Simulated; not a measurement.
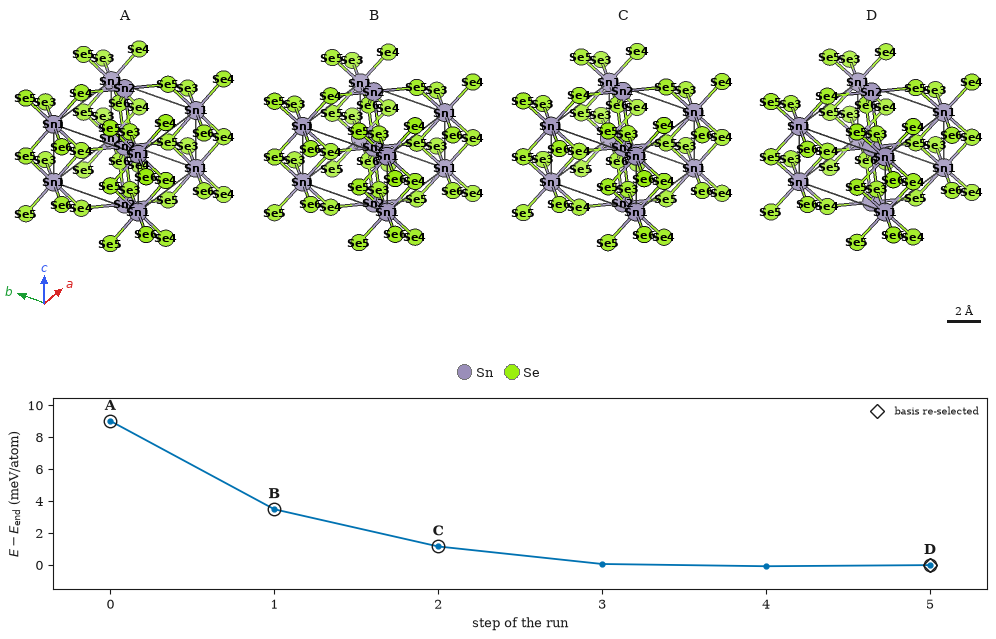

Frames of a relaxation of a crystal of SnSe2 (built on the rutile type), marked on the history of the run. The picture is a ball-and-stick view of the cell of the calculation, seen from a free direction.

These are results of DFT, PBEsol, plane waves, PAW, not measurements. Set-up: plane-wave cutoff 420 eV; k-point mesh 4 × 4 × 6; occupations fermi dirac; smearing width 0.03 eV; no spin polarisation; cell and atoms relaxed; force threshold 0.01 eV/Å; at most 120 steps.

**Describe the path.**

The atoms keep their places relative to the cell (all moves are under 0.005 Å). Cell: a = b 6.325 → 6.425 Å (+1.6 %), c 4.174 → 3.984 Å (−4.6 %). Volume −1.5 %. Some distances before and after: Sn1–Se4 2.720 → 2.664 Å, Sn1–Se3 2.728 → 2.775 Å. Bond angles that change, for instance: Se4–Sn1–Se4 100.2° → 96.8°, Se4–Sn1–Se5 79.8° → 83.2°, Sn2–Se3–Sn2 100.2° → 96.8°. The space group stays P4_2/mnm (No. 136). After 4 accepted moves (5 points after the start) the energy has fallen by 9.0 meV per atom. The largest force component goes from 0.048 to 0.00085 eV/Å. Pressure: −1.30 GPa at the start and 0.00 GPa at the end. The SCF was repeated once at an unchanged geometry on a basis and grid sized afresh for the cell, which shifted the energy by 0.1 meV per atom at most. Energy changes below include the shifts from bases selected anew. From step 0 to 1: Se atoms move most (0.02 Å), volume −3.7 %, energy −5.5 meV per atom. From step 1 to 2: volume +1.3 %, energy −2.3 meV per atom. From step 2 to 5: volume +1.0 %, energy −1.2 meV per atom.

```json
{"step": "0", "E − E(0), meV/atom": "0.00", "largest force component, eV/Å": "0.0482", "pressure, GPa": "-1.30", "volume, Å³/atom": "27.831", "note": ""}
{"step": "1", "E − E(0), meV/atom": "-5.53", "largest force component, eV/Å": "0.1128", "pressure, GPa": "0.93", "volume, Å³/atom": "26.808", "note": ""}
{"step": "2", "E − E(0), meV/atom": "-7.86", "largest force component, eV/Å": "0.0333", "pressure, GPa": "0.29", "volume, Å³/atom": "27.149", "note": ""}
{"step": "3", "E − E(0), meV/atom": "-8.95", "largest force component, eV/Å": "0.0141", "pressure, GPa": "-0.02", "volume, Å³/atom": "27.371", "note": ""}
{"step": "4", "E − E(0), meV/atom": "-9.10", "largest force component, eV/Å": "0.0011", "pressure, GPa": "0.00", "volume, Å³/atom": "27.415", "note": ""}
{"step": "5", "E − E(0), meV/atom": "-9.02", "largest force component, eV/Å": "0.0008", "pressure, GPa": "0.00", "volume, Å³/atom": "27.415", "note": "same geometry, new basis"}
```

Run time: the PBEsol relaxation behind this (6 atoms in its input) took 20 s on 2 threads of AMD EPYC 7R13 (Zen 3), with a peak memory of 0.76 GiB. Command: `dft run input.yaml --threads 2 --pin off --max-ram 20275MiB --backend cpu --events-out ev --progress --plain --runs-dir out`. The host was shared, so the time is rough. The program was a development build.
